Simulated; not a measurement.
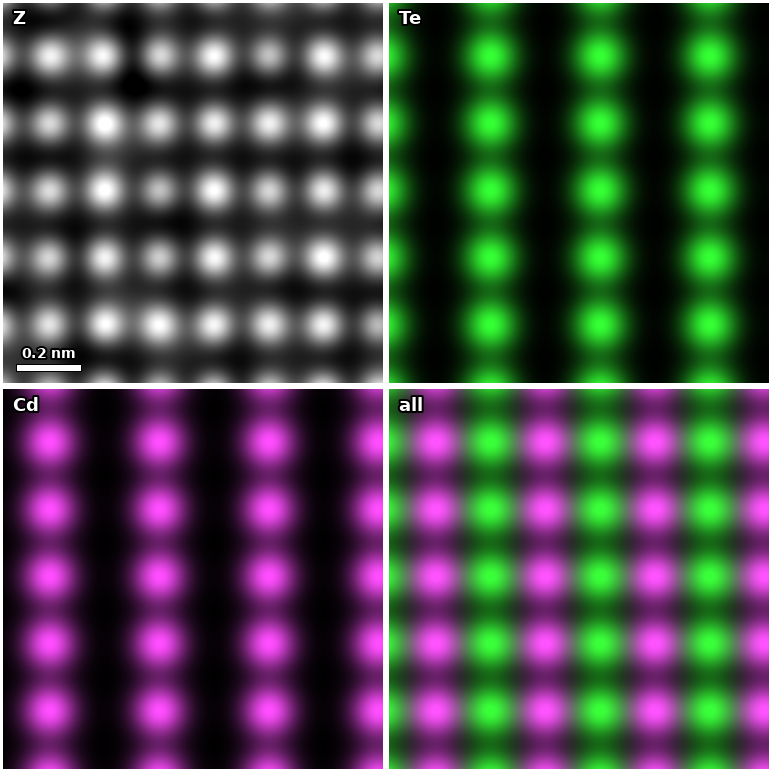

A crystal along [211]. Panel Z: The image is simulated as a sum over atoms of Z^1.7, blurred by a 1.05 Å probe (no channelling). The probe carries 15 % of its weight in a tail 2.5 times as wide. The speckle of an amorphous layer was added. The other panels are simulated element maps (the number of atoms of one element along the beam, blurred by 1.4 Å; each on its own scale, no channelling); the last overlays them.

Q: Which columns does each element occupy?

A: The projected cell (2.12 × 3.46 Å, 90°) holds 2 columns: 1 of Cd and 1 of Te. No column is shared by two of the mapped elements. The brightest columns of the Z-contrast image hold Te.

The crystal is CdTe (Fm-3m, No. 225). Atomic positions: the input geometry of a calculation.

Run time: the PBEsol single point behind this (2 atoms in its input) took 3.4 s of wall time on 4 threads (processor not recorded). The program was a development build.
